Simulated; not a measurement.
Input

```
crystal:
  lattice:
    - [-0.0002081789, 5.4859672711, 5.4860569886]
    - [5.4866988694, -0.0009397772, 5.486788587]
    - [5.4857590922, 5.4857590922, 0.0]
  atoms:
    - { symbol: Ge, position: [0.3765418262, 0.3765362549, 0.3704940075] }
    - { symbol: Ge, position: [0.3765418262, 0.3765362549, 0.8764279114] }
    - { symbol: Ge, position: [0.3751323764, 0.8749537085, 0.3749569576] }
    - { symbol: Si, position: [0.3764228543, 0.8707824278, 0.8763973589] }
    - { symbol: Si, position: [0.8748955431, 0.3752065555, 0.3749489507] }
    - { symbol: Si, position: [0.8707630247, 0.3764229498, 0.8764070127] }
    - { symbol: Si, position: [0.8749339961, 0.8749675666, 0.3749112587] }
    - { symbol: Si, position: [0.8749339961, 0.8749675666, 0.8751871785] }
    - { symbol: Si, position: [0.2458808308, 0.251266829, 0.2514261701] }
    - { symbol: Ge, position: [0.2469317685, 0.2470686942, 0.7529997687] }
    - { symbol: Si, position: [0.2471107024, 0.7528169125, 0.247357456] }
    - { symbol: Si, position: [0.2471107024, 0.7528169125, 0.7527149291] }
    - { symbol: Si, position: [0.7542368596, 0.2484985767, 0.2485224297] }
    - { symbol: Si, position: [0.7542368596, 0.2484985767, 0.748742134] }
    - { symbol: Si, position: [0.7541452711, 0.7487567387, 0.2485489951] }
    - { symbol: Si, position: [0.7501815625, 0.749903475, 0.7499574812] }
basis:
  ecutwfc: 500
kpoints:
  mp_grid: { grid: [6, 6, 6] }
  band_path: { path: [[0.0, 0.0, 0.0], [0.0, 0.135417, 0.135417]], npoints: 1 }
hamiltonian:
  xc: r2scan
scf:
  occupations: { method: gaussian, width: 0.02 }
  n_extra_bands: 11
output:
  forces: true
  stress: true
  eigenvalues: true
  write_density: true
  write_potential: true
  elf: true
  volumetric_format: npy
```

Run with:

```sh
dft run input.yaml --threads 4 --pin off --max-ram 10240MiB --backend cpu --events-out ev --progress --plain --runs-dir out
```

Below, planes, directions and counts refer to the conventional cell (a = 13.44 Å, b = 7.76 Å, c = 7.76 Å, α = 90.00°, β = 125.26°, γ = 90.00°).

Space group Cm; a generated structure, not necessarily the stable one.

Method: DFT r2SCAN, scalar-relativistic, plane waves, PAW.

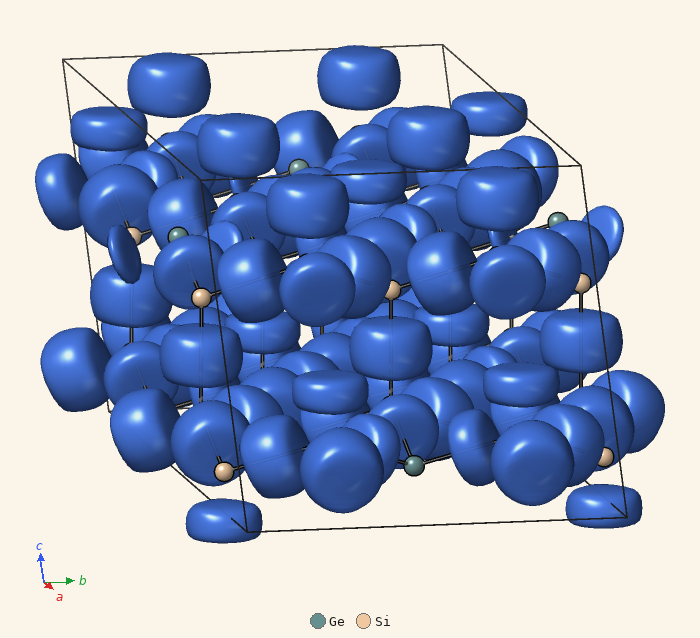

Si3Ge. Isosurface of the ELF at 0.7 (blue), seen slightly off an axis. Core shells and regions of very low density are left out. Sticks mark near contacts.

Core electrons are frozen (PAW), and the valence fields are smoothed inside the atomic spheres.

**Where are the electrons localised?**

At this value the surface marks out four regions between bonded Ge–Ge atoms (shared pairs), 24 regions between bonded Ge–Si atoms (shared pairs) and 36 regions between bonded Si–Si atoms (shared pairs), counted in one cell of 32 atoms. Regions shared between cells count once.

Values along some short contacts:
Si–Si (2.35 Å): the ELF peaks at about 0.95 between the atoms, as expected for a covalent bond. Si–Ge (2.38 Å): the ELF peaks at about 0.95 between the atoms (a covalent bond).

**Metal or insulator at this level of theory?**

It is gapped, with a Kohn–Sham gap of 0.70 eV on the k-point mesh, an upper bound to the gap of this method.

Timing: the run behind this (16 atoms in its input) took 1.8 min of wall time on 4 threads of Arm Neoverse V1, with a peak memory of 2.4 GiB. The host was shared, so the time is rough. The program was a development build.
